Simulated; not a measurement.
## Run report: B₉N₉O, nudged elastic band (part 2 of 3)

B₉N₉O (slab, 19 atoms in the cell); DFT r2SCAN-D3(BJ), scalar-relativistic, plane waves, PAW, spin-polarised; cutoff 500 eV, 2×2×1 k-mesh, Gaussian smearing of 0.05 eV, collinear spins. It belongs to a series of runs on one base structure; here: band between the two ends.

Geometry of the input (Å; fractional positions):
```
7.5300  0.0000  0.0000
-3.7650  6.5212  0.0000
0.0000  0.0000  11.0000
B  -0.0023  0.0034  0.0856
N  0.2203  0.1128  0.0867
B  0.0014  0.3316  0.1209
N  0.2229  0.4468  0.0926
B  0.0014  0.6779  0.0907
N  0.2202  0.7799  0.0909
B  0.3309  0.0022  0.0889
N  0.5532  0.1129  0.0909
B  0.3296  0.3354  0.0856
N  0.5522  0.4462  0.0812
B  0.3311  0.6666  0.0902
N  0.5535  0.7795  0.0852
B  0.6665  0.0019  0.0902
N  0.8862  0.1101  0.0926
B  0.6551  0.3317  0.0907
N  0.8819  0.4512  0.1024
B  0.6640  0.6691  0.0827
N  0.8869  0.7809  0.0813
O  0.9328  0.4003  0.2255
```

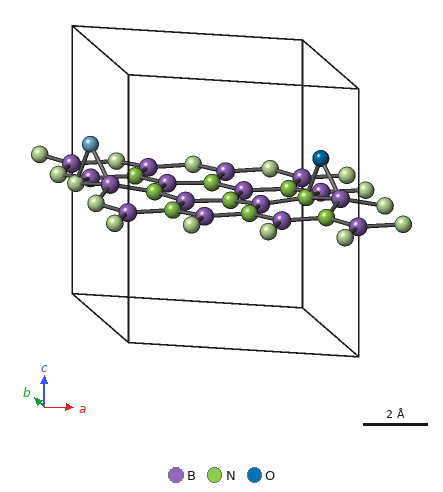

Figure 1. The input geometry (ball-and-stick view of the cell of the calculation, with the vacuum cut short, seen slightly off an axis; neighbours outside the cell are drawn fainter).

## Log, continued
```
NEB image 5
preconditioner: auto → Resta (q_TF=auto, 1.976 Å⁻¹)  ε∞=1.6  [insulator: Δε(μ)=4.989 eV  Ē_g=17.658 eV  σ=0.050 eV  W_gap=1.00  n_scr=72 (ndim 8)  ℏωp=14.1 eV  f_vac=0.603  D(μ)=0.00/eV (n_scr^D=0)  ε∞_Penn≈1.6  vacuum switching on, ρ_ref=2.3e-2 e/Å³]
spin=Collinear: Resta preconditioning applied to the charge; magnetization (m = ρ↑ − ρ↓) channel mixes plain (no charge-response kernel on spin).
  greatest PAW one-centre occupation: 0.885 electrons in one spin orbital (limit 2), on the O atom at site 18 (counted from 0), in its partial waves of l = 0
NEB image 6
preconditioner: auto → Resta (q_TF=auto, 1.976 Å⁻¹)  ε∞=1.6  [insulator: Δε(μ)=5.327 eV  Ē_g=17.680 eV  σ=0.050 eV  W_gap=1.00  n_scr=72 (ndim 8)  ℏωp=14.1 eV  f_vac=0.602  D(μ)=0.00/eV (n_scr^D=0)  ε∞_Penn≈1.6  vacuum switching on, ρ_ref=2.3e-2 e/Å³]
spin=Collinear: Resta preconditioning applied to the charge; magnetization (m = ρ↑ − ρ↓) channel mixes plain (no charge-response kernel on spin).
  greatest PAW one-centre occupation: 0.883 electrons in one spin orbital (limit 2), on the O atom at site 18 (counted from 0), in its partial waves of l = 0
NEB image 7
preconditioner: auto → Resta (q_TF=auto, 1.976 Å⁻¹)  ε∞=1.6  [insulator: Δε(μ)=5.325 eV  Ē_g=17.727 eV  σ=0.050 eV  W_gap=1.00  n_scr=72 (ndim 8)  ℏωp=14.1 eV  f_vac=0.602  D(μ)=0.00/eV (n_scr^D=0)  ε∞_Penn≈1.6  vacuum switching on, ρ_ref=2.3e-2 e/Å³]
spin=Collinear: Resta preconditioning applied to the charge; magnetization (m = ρ↑ − ρ↓) channel mixes plain (no charge-response kernel on spin).
  greatest PAW one-centre occupation: 0.882 electrons in one spin orbital (limit 2), on the O atom at site 18 (counted from 0), in its partial waves of l = 0
NEB iter   1: max|band force component| = 4.829e0 eV/Å  barrier→ = 2.3586 eV  barrier← = 2.3586 eV  Δτ_max = 0.1848 Å  (93 SCF iters)
  M     (μB):  +0.0000  +0.0000  +0.0000  +0.0000  +0.0000  +0.0000  +0.0000  +0.0000  +0.0000
  M_abs (μB):   0.0000   0.0000   0.0000   0.0000   0.0000   0.0000   0.0000   0.0000   0.0000
NEB image 1
Initial density: handed on by an earlier stage of this run
Initial wavefunctions: those handed on with the density
preconditioner: auto → Resta (q_TF=auto, 1.976 Å⁻¹)  ε∞=1.9  [insulator: Δε(μ)=2.569 eV  Ē_g=15.299 eV  σ=0.050 eV  W_gap=1.00  n_scr=72 (ndim 8)  ℏωp=14.1 eV  f_vac=0.649  D(μ)=0.00/eV (n_scr^D=0)  ε∞_Penn≈1.9  vacuum switching on, ρ_ref=1.7e-2 e/Å³]
spin=Collinear: Resta preconditioning applied to the charge; magnetization (m = ρ↑ − ρ↓) channel mixes plain (no charge-response kernel on spin).
NEB image 2
preconditioner: auto → Resta (q_TF=auto, 1.976 Å⁻¹)  ε∞=1.9  [insulator: Δε(μ)=0.549 eV  Ē_g=15.141 eV  σ=0.050 eV  W_gap=1.00  n_scr=72 (ndim 8)  ℏωp=14.1 eV  f_vac=0.647  D(μ)=0.00/eV (n_scr^D=0)  ε∞_Penn≈1.9  vacuum switching on, ρ_ref=1.7e-2 e/Å³]
spin=Collinear: Resta preconditioning applied to the charge; magnetization (m = ρ↑ − ρ↓) channel mixes plain (no charge-response kernel on spin).
  greatest PAW one-centre occupation: 0.894 electrons in one spin orbital (limit 2), on the O atom at site 18 (counted from 0), in its partial waves of l = 0
NEB image 3
preconditioner: auto → Resta (q_TF=auto, 1.976 Å⁻¹)  ε∞=1.9  [insulator: Δε(μ)=0.849 eV  Ē_g=15.170 eV  σ=0.050 eV  W_gap=1.00  n_scr=72 (ndim 8)  ℏωp=14.1 eV  f_vac=0.647  D(μ)=0.00/eV (n_scr^D=0)  ε∞_Penn≈1.9  vacuum switching on, ρ_ref=1.7e-2 e/Å³]
spin=Collinear: Resta preconditioning applied to the charge; magnetization (m = ρ↑ − ρ↓) channel mixes plain (no charge-response kernel on spin).
  greatest PAW one-centre occupation: 0.893 electrons in one spin orbital (limit 2), on the O atom at site 18 (counted from 0), in its partial waves of l = 0
NEB image 4
preconditioner: auto → Resta (q_TF=auto, 1.976 Å⁻¹)  ε∞=1.8  [insulator: Δε(μ)=2.934 eV  Ē_g=15.323 eV  σ=0.050 eV  W_gap=1.00  n_scr=72 (ndim 8)  ℏωp=14.1 eV  f_vac=0.649  D(μ)=0.00/eV (n_scr^D=0)  ε∞_Penn≈1.8  vacuum switching on, ρ_ref=1.7e-2 e/Å³]
spin=Collinear: Resta preconditioning applied to the charge; magnetization (m = ρ↑ − ρ↓) channel mixes plain (no charge-response kernel on spin).
  greatest PAW one-centre occupation: 0.887 electrons in one spin orbital (limit 2), on the O atom at site 18 (counted from 0), in its partial waves of l = 0
NEB image 5
preconditioner: auto → Resta (q_TF=auto, 1.976 Å⁻¹)  ε∞=1.8  [insulator: Δε(μ)=3.899 eV  Ē_g=15.416 eV  σ=0.050 eV  W_gap=1.00  n_scr=72 (ndim 8)  ℏωp=14.1 eV  f_vac=0.648  D(μ)=0.00/eV (n_scr^D=0)  ε∞_Penn≈1.8  vacuum switching on, ρ_ref=1.7e-2 e/Å³]
spin=Collinear: Resta preconditioning applied to the charge; magnetization (m = ρ↑ − ρ↓) channel mixes plain (no charge-response kernel on spin).
NEB image 6
preconditioner: auto → Resta (q_TF=auto, 1.976 Å⁻¹)  ε∞=1.8  [insulator: Δε(μ)=4.380 eV  Ē_g=15.452 eV  σ=0.050 eV  W_gap=1.00  n_scr=72 (ndim 8)  ℏωp=14.1 eV  f_vac=0.648  D(μ)=0.00/eV (n_scr^D=0)  ε∞_Penn≈1.8  vacuum switching on, ρ_ref=1.7e-2 e/Å³]
spin=Collinear: Resta preconditioning applied to the charge; magnetization (m = ρ↑ − ρ↓) channel mixes plain (no charge-response kernel on spin).
NEB image 7
preconditioner: auto → Resta (q_TF=auto, 1.976 Å⁻¹)  ε∞=1.8  [insulator: Δε(μ)=4.183 eV  Ē_g=15.475 eV  σ=0.050 eV  W_gap=1.00  n_scr=72 (ndim 8)  ℏωp=14.1 eV  f_vac=0.649  D(μ)=0.00/eV (n_scr^D=0)  ε∞_Penn≈1.8  vacuum switching on, ρ_ref=1.7e-2 e/Å³]
spin=Collinear: Resta preconditioning applied to the charge; magnetization (m = ρ↑ − ρ↓) channel mixes plain (no charge-response kernel on spin).
NEB iter   2: max|band force component| = 2.153e0 eV/Å  barrier→ = 1.8308 eV  barrier← = 1.8308 eV  Δτ_max = 0.0534 Å  (62 SCF iters)
[... from here on the SCF iterations and repeated set-up lines of each step are left out, up to the last step ...]
NEB image 1
NEB image 2
NEB image 3
NEB image 4
NEB image 5
NEB image 6
NEB image 7
NEB iter   3: max|band force component| = 7.858e-1 eV/Å  barrier→ = 1.7168 eV  barrier← = 1.7168 eV  Δτ_max = 0.0394 Å  (57 SCF iters)
NEB image 1
NEB image 2
NEB image 3
NEB image 4
NEB image 5
NEB image 6
NEB image 7
NEB iter   4: max|band force component| = 2.447e0 eV/Å  barrier→ = 1.7143 eV  barrier← = 1.7143 eV  CI = image 2  Δτ_max = 0.0946 Å  (52 SCF iters)
NEB image 1
NEB image 2
NEB image 3
NEB image 4
NEB image 5
NEB image 6
NEB image 7
NEB iter   5: max|band force component| = 5.893e-1 eV/Å  barrier→ = 1.8851 eV  barrier← = 1.8851 eV  CI = image 2  Δτ_max = 0.0514 Å  (63 SCF iters)
NEB image 1
NEB image 2
NEB image 3
NEB image 4
NEB image 5
NEB image 6
NEB image 7
NEB iter   6: max|band force component| = 2.650e-1 eV/Å  barrier→ = 1.8576 eV  barrier← = 1.8576 eV  CI = image 2  Δτ_max = 0.0967 Å  (53 SCF iters)
NEB image 1
NEB image 2
NEB image 3
NEB image 4
NEB image 5
NEB image 6
NEB image 7
NEB iter   7: max|band force component| = 1.964e-1 eV/Å  barrier→ = 1.8431 eV  barrier← = 1.8431 eV  CI = image 2  Δτ_max = 0.0386 Å  (56 SCF iters)
NEB image 1
NEB image 2
NEB image 3
NEB image 4
NEB image 5
NEB image 6
NEB image 7
NEB iter   8: max|band force component| = 8.700e-2 eV/Å  barrier→ = 1.8405 eV  barrier← = 1.8405 eV  CI = image 2  Δτ_max = 0.0655 Å  (53 SCF iters)
NEB image 1
NEB image 2
NEB image 3
NEB image 4
NEB image 5
NEB image 6
NEB image 7
NEB iter   9: max|band force component| = 1.931e-1 eV/Å  barrier→ = 1.8404 eV  barrier← = 1.8404 eV  CI = image 2  Δτ_max = 0.0320 Å  (53 SCF iters)
NEB image 1
NEB image 2
NEB image 3
NEB image 4
NEB image 5
NEB image 6
NEB image 7
NEB iter  10: max|band force component| = 2.229e-1 eV/Å  barrier→ = 1.8402 eV  barrier← = 1.8402 eV  CI = image 2  Δτ_max = 0.0161 Å  (54 SCF iters)
  M     (μB):  +0.0000  +0.0000  +0.0000  +0.0000  +0.0000  +0.0000  +0.0000  +0.0000  +0.0000
  M_abs (μB):   0.0000   0.0000   0.0000   0.0000   0.0000   0.0000   0.0000   0.0000   0.0000
NEB image 1
preconditioner: auto → Resta (q_TF=auto, 1.976 Å⁻¹)  ε∞=1.9  [insulator: Δε(μ)=1.324 eV  Ē_g=15.193 eV  σ=0.050 eV  W_gap=1.00  n_scr=72 (ndim 8)  ℏωp=14.1 eV  f_vac=0.647  D(μ)=0.00/eV (n_scr^D=0)  ε∞_Penn≈1.9  vacuum switching on, ρ_ref=1.7e-2 e/Å³]
spin=Collinear: Resta preconditioning applied to the charge; magnetization (m = ρ↑ − ρ↓) channel mixes plain (no charge-response kernel on spin).
NEB image 2
preconditioner: auto → Resta (q_TF=auto, 1.976 Å⁻¹)  ε∞=1.9  [insulator: Δε(μ)=0.089 eV  Ē_g=15.105 eV  σ=0.050 eV  W_gap=0.79  n_scr=72 (ndim 8)  ℏωp=14.1 eV  f_vac=0.642  D(μ)=10.00/eV (n_scr^D=54)  ε∞_Penn≈1.9  vacuum switching on, ρ_ref=1.7e-2 e/Å³]
spin=Collinear: Resta preconditioning applied to the charge; magnetization (m = ρ↑ − ρ↓) channel mixes plain (no charge-response kernel on spin).
NEB image 3
preconditioner: auto → Resta (q_TF=auto, 1.976 Å⁻¹)  ε∞=1.9  [insulator: Δε(μ)=1.262 eV  Ē_g=15.190 eV  σ=0.050 eV  W_gap=1.00  n_scr=72 (ndim 8)  ℏωp=14.1 eV  f_vac=0.647  D(μ)=0.00/eV (n_scr^D=0)  ε∞_Penn≈1.9  vacuum switching on, ρ_ref=1.7e-2 e/Å³]
spin=Collinear: Resta preconditioning applied to the charge; magnetization (m = ρ↑ − ρ↓) channel mixes plain (no charge-response kernel on spin).
NEB image 4
preconditioner: auto → Resta (q_TF=auto, 1.976 Å⁻¹)  ε∞=1.8  [insulator: Δε(μ)=3.841 eV  Ē_g=15.392 eV  σ=0.050 eV  W_gap=1.00  n_scr=72 (ndim 8)  ℏωp=14.1 eV  f_vac=0.650  D(μ)=0.00/eV (n_scr^D=0)  ε∞_Penn≈1.8  vacuum switching on, ρ_ref=1.7e-2 e/Å³]
spin=Collinear: Resta preconditioning applied to the charge; magnetization (m = ρ↑ − ρ↓) channel mixes plain (no charge-response kernel on spin).
NEB image 5
preconditioner: auto → Resta (q_TF=auto, 1.976 Å⁻¹)  ε∞=1.8  [insulator: Δε(μ)=3.902 eV  Ē_g=15.388 eV  σ=0.050 eV  W_gap=1.00  n_scr=72 (ndim 8)  ℏωp=14.1 eV  f_vac=0.651  D(μ)=0.00/eV (n_scr^D=0)  ε∞_Penn≈1.8  vacuum switching on, ρ_ref=1.7e-2 e/Å³]
spin=Collinear: Resta preconditioning applied to the charge; magnetization (m = ρ↑ − ρ↓) channel mixes plain (no charge-response kernel on spin).
NEB image 6
preconditioner: auto → Resta (q_TF=auto, 1.976 Å⁻¹)  ε∞=1.8  [insulator: Δε(μ)=4.131 eV  Ē_g=15.376 eV  σ=0.050 eV  W_gap=1.00  n_scr=72 (ndim 8)  ℏωp=14.1 eV  f_vac=0.651  D(μ)=0.00/eV (n_scr^D=0)  ε∞_Penn≈1.8  vacuum switching on, ρ_ref=1.7e-2 e/Å³]
spin=Collinear: Resta preconditioning applied to the charge; magnetization (m = ρ↑ − ρ↓) channel mixes plain (no charge-response kernel on spin).
NEB image 7
preconditioner: auto → Resta (q_TF=auto, 1.976 Å⁻¹)  ε∞=1.8  [insulator: Δε(μ)=3.922 eV  Ē_g=15.388 eV  σ=0.050 eV  W_gap=1.00  n_scr=72 (ndim 8)  ℏωp=14.1 eV  f_vac=0.651  D(μ)=0.00/eV (n_scr^D=0)  ε∞_Penn≈1.8  vacuum switching on, ρ_ref=1.7e-2 e/Å³]
spin=Collinear: Resta preconditioning applied to the charge; magnetization (m = ρ↑ − ρ↓) channel mixes plain (no charge-response kernel on spin).
NEB iter  11: max|band force component| = 8.606e-2 eV/Å  barrier→ = 1.8394 eV  barrier← = 1.8394 eV  CI = image 2  Δτ_max = 0.0145 Å  (45 SCF iters)
  M     (μB):  +0.0000  +0.0000  +0.0000  +0.0000  +0.0000  +0.0000  +0.0000  +0.0000  +0.0000
  M_abs (μB):   0.0000   0.0000   0.0000   0.0000   0.0000   0.0000   0.0000   0.0000   0.0000
```

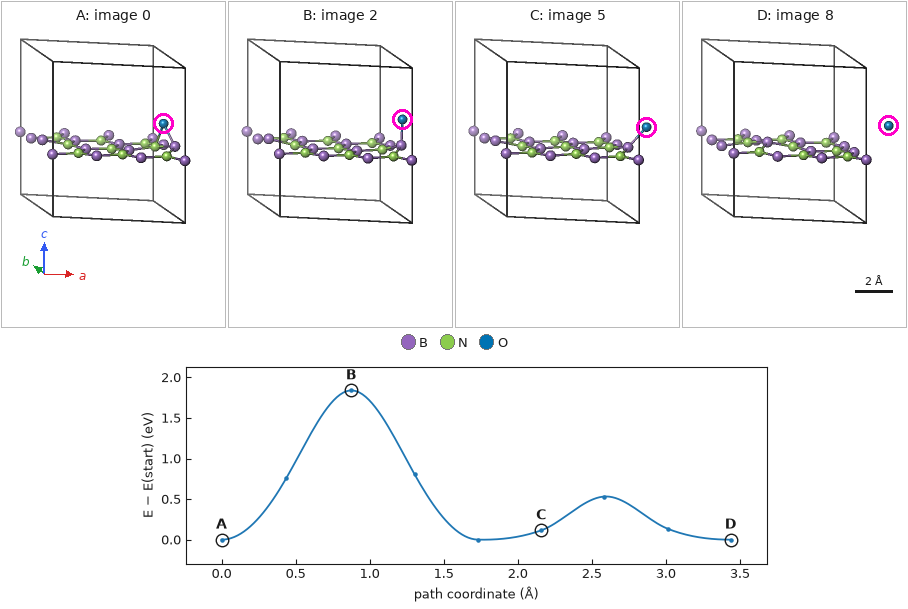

Figure 2. Images of the last band (counted from 0; ball-and-stick, simulation cell, with the vacuum cut short, seen slightly off an axis), with the moving atom and its periodic copies ringed, above the energy along the path; the line is a cubic interpolation that uses the forces. The highest image is number 2, 1.839 eV above the start and 1.839 eV above the end (the climbing image); start and end have the same energy. The path is 3.44 Å long, and O19 moves most (2.51 Å). The band converged in 13 iterations.

```
NEB image 1
preconditioner: auto → Resta (q_TF=auto, 1.976 Å⁻¹)  ε∞=1.9  [insulator: Δε(μ)=1.348 eV  Ē_g=15.191 eV  σ=0.050 eV  W_gap=1.00  n_scr=72 (ndim 8)  ℏωp=14.1 eV  f_vac=0.647  D(μ)=0.00/eV (n_scr^D=0)  ε∞_Penn≈1.9  vacuum switching on, ρ_ref=1.7e-2 e/Å³]
spin=Collinear: Resta preconditioning applied to the charge; magnetization (m = ρ↑ − ρ↓) channel mixes plain (no charge-response kernel on spin).
NEB image 2
preconditioner: auto → Resta (q_TF=auto, 1.976 Å⁻¹)  ε∞=1.9  [insulator: Δε(μ)=0.092 eV  Ē_g=15.104 eV  σ=0.050 eV  W_gap=0.80  n_scr=72 (ndim 8)  ℏωp=14.1 eV  f_vac=0.642  D(μ)=9.79/eV (n_scr^D=54)  ε∞_Penn≈1.9  vacuum switching on, ρ_ref=1.7e-2 e/Å³]
spin=Collinear: Resta preconditioning applied to the charge; magnetization (m = ρ↑ − ρ↓) channel mixes plain (no charge-response kernel on spin).
NEB image 3
preconditioner: auto → Resta (q_TF=auto, 1.976 Å⁻¹)  ε∞=1.9  [insulator: Δε(μ)=1.251 eV  Ē_g=15.185 eV  σ=0.050 eV  W_gap=1.00  n_scr=72 (ndim 8)  ℏωp=14.1 eV  f_vac=0.647  D(μ)=0.00/eV (n_scr^D=0)  ε∞_Penn≈1.9  vacuum switching on, ρ_ref=1.7e-2 e/Å³]
spin=Collinear: Resta preconditioning applied to the charge; magnetization (m = ρ↑ − ρ↓) channel mixes plain (no charge-response kernel on spin).
NEB image 4
preconditioner: auto → Resta (q_TF=auto, 1.976 Å⁻¹)  ε∞=1.8  [insulator: Δε(μ)=3.840 eV  Ē_g=15.392 eV  σ=0.050 eV  W_gap=1.00  n_scr=72 (ndim 8)  ℏωp=14.1 eV  f_vac=0.650  D(μ)=0.00/eV (n_scr^D=0)  ε∞_Penn≈1.8  vacuum switching on, ρ_ref=1.7e-2 e/Å³]
spin=Collinear: Resta preconditioning applied to the charge; magnetization (m = ρ↑ − ρ↓) channel mixes plain (no charge-response kernel on spin).
NEB image 5
preconditioner: auto → Resta (q_TF=auto, 1.976 Å⁻¹)  ε∞=1.8  [insulator: Δε(μ)=3.909 eV  Ē_g=15.391 eV  σ=0.050 eV  W_gap=1.00  n_scr=72 (ndim 8)  ℏωp=14.1 eV  f_vac=0.65
[...]
  atom   9  B      0.00020577    -0.00094973    -0.00301684
  atom  10  N     -0.00063278     0.00047823     0.00199760
  atom  11  B     -0.00069326     0.00052936     0.00174922
  atom  12  N      0.00055999     0.00065364     0.00111465
  atom  13  B     -0.00013775     0.00030713    -0.00155063
  atom  14  N     -0.00054399    -0.00087286     0.00077861
  atom  15  B      0.00126405    -0.00010249     0.00073859
  atom  16  N      0.00057621     0.00008829    -0.00182964
  atom  17  B     -0.00015192     0.00019041    -0.00329015
  atom  18  N     -0.00074011     0.00094867     0.00099946
  atom  19  O      0.00189814    -0.00026028     0.00229134
  max |Σ_I F_I| component: 4.39e-5 eV/Å
--- Band table (eV; the first three rows and the last of 8) ---
  k-point 0 ↑: bands = ["-22.2232", "-21.3107", "-19.9750", "-19.9356", "-19.8997", "-19.8010", "-19.6792", "-19.0728", "-18.1119", "-18.0500", "-11.2856", "-11.2817", "-10.7766", "-10.6867", "-10.4403", "-10.3990", "-10.3522", "-10.2751", "-10.2335", "-10.0413", "-8.4465", "-7.2137", "-7.0037", "-6.9999", "-6.9631", "-6.9561", "-6.9368", "-6.5039", "-5.9234", "-5.8914", "-5.8683", "-5.7870", "-5.7250", "-4.6321", "-4.5345", "-3.9417", "-3.6988", "-3.4219", "-2.8550", "-2.6699", "2.1686", "2.5014", "2.8888", "4.0404", "4.5345", "4.5390", "4.5939", "4.6029", "4.6348", "4.6955", "5.6941", "5.7217", "5.7486", "5.9664", "6.0153", "6.3532", "7.3600", "7.5732"]
  k-point 1 ↑: bands = ["-22.0612", "-21.3152", "-20.9092", "-20.3155", "-19.8296", "-18.8557", "-18.8167", "-18.7673", "-18.5938", "-18.4552", "-12.3818", "-11.6359", "-11.6305", "-11.4241", "-11.3527", "-9.0291", "-8.9740", "-8.7545", "-8.7192", "-8.6981", "-8.5852", "-7.8615", "-7.6940", "-7.5965", "-7.3074", "-7.2302", "-6.7964", "-6.5951", "-6.5592", "-6.4637", "-5.6553", "-5.5318", "-5.3577", "-4.4382", "-4.4088", "-4.2940", "-4.2661", "-3.3372", "-2.9762", "-2.9602", "2.4421", "2.9017", "2.9333", "3.0353", "3.3286", "3.4960", "4.6459", "4.7299", "4.8482", "5.1400", "5.2636", "5.3842", "5.5154", "5.6313", "6.6629", "7.2188", "7.2570", "7.4142"]
  k-point 2 ↑: bands = ["-22.0461", "-21.3765", "-20.8709", "-20.2828", "-19.8449", "-18.8547", "-18.8335", "-18.7318", "-18.5906", "-18.4928", "-12.3639", "-11.6370", "-11.5837", "-11.4889", "-11.3399", "-8.9798", "-8.9661", "-8.8067", "-8.7365", "-8.6872", "-8.5818", "-7.8987", "-7.6659", "-7.5088", "-7.3464", "-7.2782", "-6.8177", "-6.6725", "-6.5208", "-6.4555", "-5.5635", "-5.5323", "-5.3541", "-4.6885", "-4.3590", "-4.2623", "-4.1745", "-3.2873", "-3.0651", "-2.8711", "2.3846", "2.9076", "2.9513", "3.0659", "3.3116", "3.5201", "4.6440", "4.7081", "4.8687", "5.1264", "5.2584", "5.4554", "5.5084", "5.6409", "6.6264", "7.2457", "7.2676", "7.3811"]
```

Timing: the r2SCAN-D3(BJ) path search behind this (19 atoms in its input) needed 9.2 min of wall time on 4 threads of AMD EPYC 9R45 (Zen 5), with a peak memory of 7.4 GiB. The command was `dft run input.yaml --threads 4 --pin off --max-ram 10240MiB --backend cpu --events-out ev --progress --plain --runs-dir out`. The host was shared, so the time is rough. The program was a development build.
